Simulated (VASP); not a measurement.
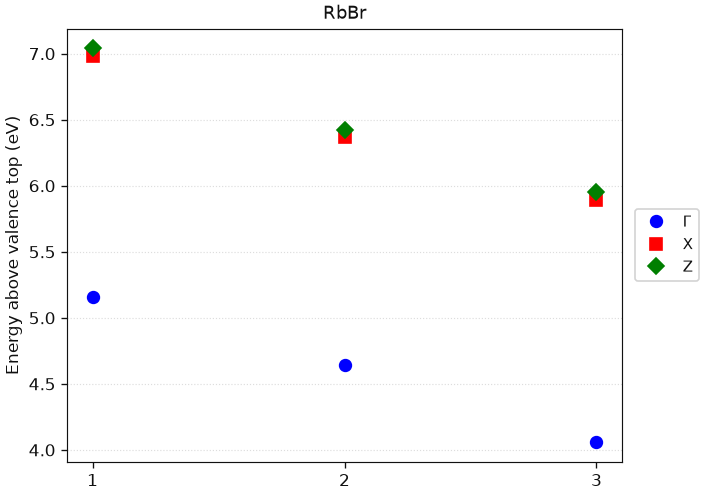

Lowest conduction level at each named k point, counted from the valence-band top at X, by several methods on one cell of tetragonally strained zincblende RbBr, space group I-4m2 (No. 119), 2 atoms in the primitive cell, epitaxial_xy strain +1.1%; a = 5.534 Å, c = 7.564 Å (tetragonal axes). All runs are without spin-orbit coupling and carry no moments. In reduced coordinates of the cell that was run, X is (0, 0.5, 0.5) and Z is (−0.5, −0.5, 0).

Q: Which column is which method? They are HSE06, r2SCAN and PBE.

A: 1 is HSE06; 2 is r2SCAN; 3 is PBE.

```
method  program  Γ (eV)  X (eV)  Z (eV)
   PBE     VASP    4.06    5.89    5.95
r2SCAN     VASP    4.64    6.37    6.42
 HSE06     VASP    5.16    6.98    7.04
```

Q: Does HSE06 shift these levels rigidly from PBE?

A: The shifts are +1.10 eV at Γ, +1.09 eV at X and +1.09 eV at Z, and at points that aren't plotted +1.17 eV (N): over the named points that both runs hold, a spread of 0.08 eV on a mean of 1.12 eV, so one shift describes them well.

Settings. PBE: VASP PAW PBE potentials, release 64 (Rb_sv, Br), 6×6×6 k mesh, 520 eV cutoff, Fermi-Dirac smearing of 0.02 eV (VASP 6.6.1). r2SCAN: VASP PAW PBE potentials, release 64 (Rb_sv, Br), 6×6×6 k mesh, 520 eV cutoff, Gaussian smearing of 0.01 eV (VASP). HSE06: VASP PAW PBE potentials, release 64 (Rb_sv, Br), 4×4×4 k mesh, 520 eV cutoff, Gaussian smearing of 0.01 eV (VASP 6.6.1).

Spin-orbit coupling is left out, which matters for Br. The cell was built by a generator and needn't be a form met in nature. LDA, GGA and most meta-GGA functionals understate gaps. r2SCAN and HSE06: the PAW data sets were made with another functional. In reduced coordinates of the cell that was run, N is (0, 0, 0.5).

Wall times with 2 atoms in the input: PBE single point, 21 s; r2SCAN single point, 87 s; HSE06 single point, 6.9 min. They ran on one MPI rank of Intel Xeon 6975P-C (Granite Rapids). Launch command: `mpirun -np 1 vasp_std > vasp.out`. The times give a sense of scale, and aren't a controlled comparison. The hosts were shared with other jobs.
